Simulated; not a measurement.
# Ga: 5 runs along one coordinate

System: Ga (Im-3m, 1 atom in the cell).
Method: DFT, LDA (PW92), plane waves (420 eV) with PAW, scalar-relativistic, no spin polarisation.

The 5 runs differ only in the geometry, by an even scaling of the cell at fixed fractional positions.

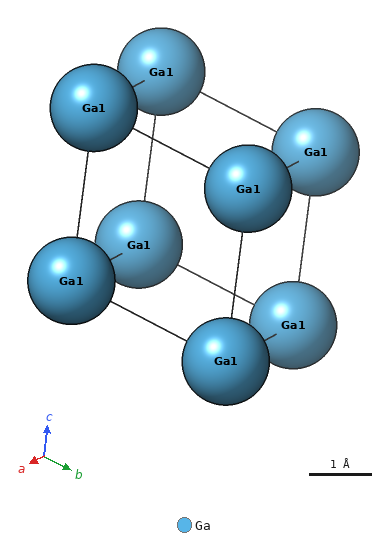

Figure 1. The structure of run 3 (spheres-only view of the cell of the calculation, seen slightly off an axis; atoms are numbered from 1 in the order of the input).

**Input of run 3**
```yaml
crystal:
  lattice:
    - [-1.6318100944, 1.6318100944, 1.6318100944]
    - [1.6318100944, -1.6318100944, 1.6318100944]
    - [1.6318100944, 1.6318100944, -1.6318100944]
  atoms:
    - { symbol: Ga, position: [0.0, 0.0, 0.0] }
hamiltonian:
  xc: lda
  pseudopotentials:
    kind: paw
    paw:
      Ga: "pseudopotentials/Ga.paw"
basis:
  ecutwfc: 420
  fft_grid_basis: typed
kpoints:
  mp_grid: { grid: [15, 15, 15], shift: [0, 0, 0] }
magnetization:
  spin_polarized: false
scf:
  occupations: { method: fermi_dirac, width: 0.1 }
  lower_state_search: "off"
output:
  stress: true
```

Lattice vectors (Å) and fractional positions of run 3:
```
  -1.631810    1.631810    1.631810
   1.631810   -1.631810    1.631810
   1.631810    1.631810   -1.631810
Ga  0.000000  0.000000  0.000000
```

Run 4 differs from it as follows:
```diff
-    - [-1.6318100944, 1.6318100944, 1.6318100944]
-    - [1.6318100944, -1.6318100944, 1.6318100944]
-    - [1.6318100944, 1.6318100944, -1.6318100944]
+    - [-1.6532837424, 1.6532837424, 1.6532837424]
+    - [1.6532837424, -1.6532837424, 1.6532837424]
+    - [1.6532837424, 1.6532837424, -1.6532837424]
```

**Results, with one run withheld**

```tsv
run	volume per atom (Å³)	free energy per atom, from the lowest run given (meV)	pressure (GPa)
1	15.990	24.94	6.41
2	16.686	5.39	2.74
3	17.381	0.00	−0.14
4	18.076	?	?
5	19.466	41.31	−5.55
```

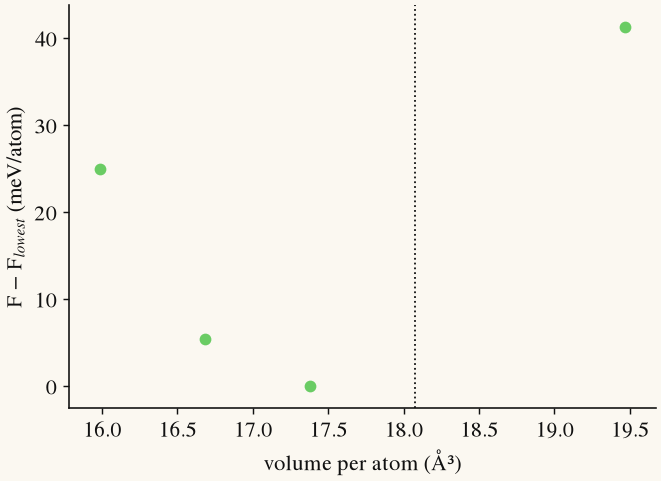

Figure 2. Free energy per atom of the runs given; the dotted line marks run 4.

Fit the runs given and predict run 4.

A quadratic polynomial in V^(−2/3) (the Birch–Murnaghan form), fitted to the 4 runs given, misses them by at most 0.20 meV per atom. With x = V^(−2/3) − 0.14948 Å⁻², it reads F = −0.09018 + 271.27 x + 3.4907e+05 x² (meV per atom). At run 4 it gives 5.17 meV per atom, and the run itself gives 5.72. The slope of the fit gives a pressure −dF/dV of −2.34 GPa there, and the run prints −2.40 GPa. The two needn't agree exactly: the fit is approximate, and the printed stress carries an error of its own. The fit has its minimum at 17.371 Å³ per atom, where V d²F/dV² gives 63.6 GPa: the bulk modulus at this level, since symmetry fixes the shape and the positions.

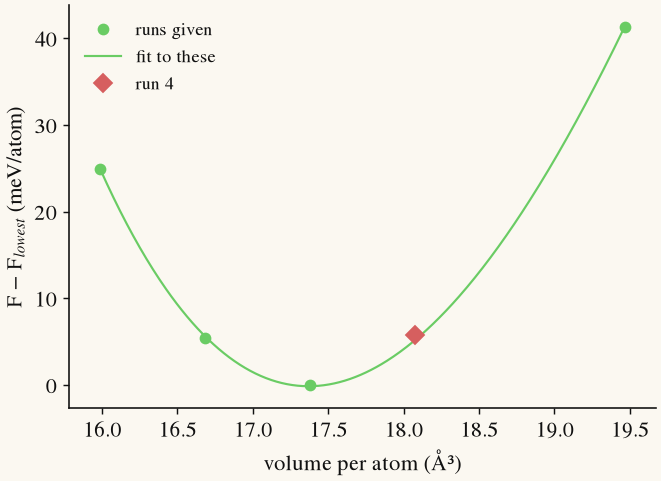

Figure 3. The fit and the withheld run.

**Output, shortened to warnings, some set-up lines, iterations and results (run 4)**
```
Warning: [file] the record states the generating functional pbe (its physics header spells it `PBE`), which answers neither for hamiltonian.xc's functional nor for the lda family's — results may be inconsistent (PPs are generated against a specific XC)
Basis set: ecut = 420 eV, 369 PW (Γ)
Symmetry: 48 space group operations
k-points: 120 of 3375
Initial density: superposition of atomic densities (neutral atoms: chi_scale 0, normalization atom), corrected by the library's trained network
[...]
SCF iter   1: F=—  HF=-3706.912901 eV  |F-HF|=—  |Δ(HF+E_count)|=         —  Δρ=4.90e-3  dr2=1.62e-3  ethr=1.77e-3  ⟨swp⟩=5.0  Hψ=7733  notcnv=0
SCF iter   2: F=—  HF=-3706.912113 eV  |F-HF|=—  |Δ(HF+E_count)|=   7.88e-4  Δρ=2.28e-3  dr2=3.49e-4  ethr=1.24e-5  ⟨swp⟩=2.0  Hψ=2929  notcnv=0
SCF iter   3: F=—  HF=-3706.912047 eV  |F-HF|=—  |Δ(HF+E_count)|=   6.64e-5  Δρ=9.50e-5  dr2=9.91e-7  ethr=2.68e-6  ⟨swp⟩=2.0  Hψ=1704  notcnv=0
SCF iter   4: F=—  HF=-3706.912045 eV  |F-HF|=—  |Δ(HF+E_count)|=   1.60e-6  Δρ=5.54e-5  dr2=2.72e-7  ethr=7.62e-9  ⟨swp⟩=2.0  Hψ=2068  notcnv=0
SCF iter   5: F=-3706.912045 eV  HF=-3706.912045 eV  |F-HF|=4.93e-9  |Δ(HF+E_count)|=   2.24e-7  Δρ=1.04e-5  dr2=8.61e-9  ethr=2.09e-9  ⟨swp⟩=2.0  Hψ=1898  notcnv=0
SCF iter   6: F=-3706.912045 eV  HF=-3706.912045 eV  |F-HF|=2.14e-10  |Δ(HF+E_count)|=  9.16e-10  Δρ=1.17e-6  dr2=1.23e-10  ethr=6.62e-11  ⟨swp⟩=1.7  Hψ=4122  notcnv=0
SCF 1 converged in 6 iterations: F = -3706.912045 eV  dr2 = 1.23e-10
SCF converged after 6 iterations
Free energy (F): -3706.912045 eV
Harris-Foulkes:  -3706.912045 eV  (|F-HF|=2.14e-10)
Internal energy: -3706.898271 eV  (E = F + TS)
E sigma→0 (E₀):  -3706.905158 eV
Entropy (-TS):   -0.013774 eV (-13.774 meV/atom)
Fermi energy:    9.940905 eV
--- Per-component energies (eV) ---
  E_band       = -33.437958
  E_kinetic    = 115.526461
  E_local      = -1754.347858  (includes V_loc(G=0)·N_el)
  E_nonlocal   = 423.713325
  E_hartree    = 824.100989
  E_xc         = -69.505480
  E_vxc        = -59.273989  (∫ρ·V_xc dr)
  E_paw        = -1908.927629  (= ΣΔE_a)
  E_vpaw       = -407.257089  (= ΣTr[D̂ρ^β])
  E_aug_tail   = -0.000149  (compensation charges beyond the density's cutoff)
  E_ewald      = -1339.186410
  E_core_change = 1.728480  (= ΣΔE_core)
  E_smearing   = -0.013774  (= −TS)
  E_closure    = 0.000000  (closes the sum)
  Σ components = -3706.912045   (vs F -3706.912045, Δ=0.00e0)
--- Stress (GPa, compression-positive) ---
       -2.398600       0.000000       0.000000
       -0.000000      -2.398600      -0.000000
       -0.000000       0.000000      -2.398600
  P = ⅓ Tr σ = -2.3986 GPa (-23.986 kbar)
```

Warnings of the run: the PAW datasets were made with another functional.

Cost: 5 timed runs behind this took 0.77 to 0.9 s of wall time each (median 0.79 s), on 2 threads of Arm Neoverse V1. The hosts were shared, and the program was a development build.
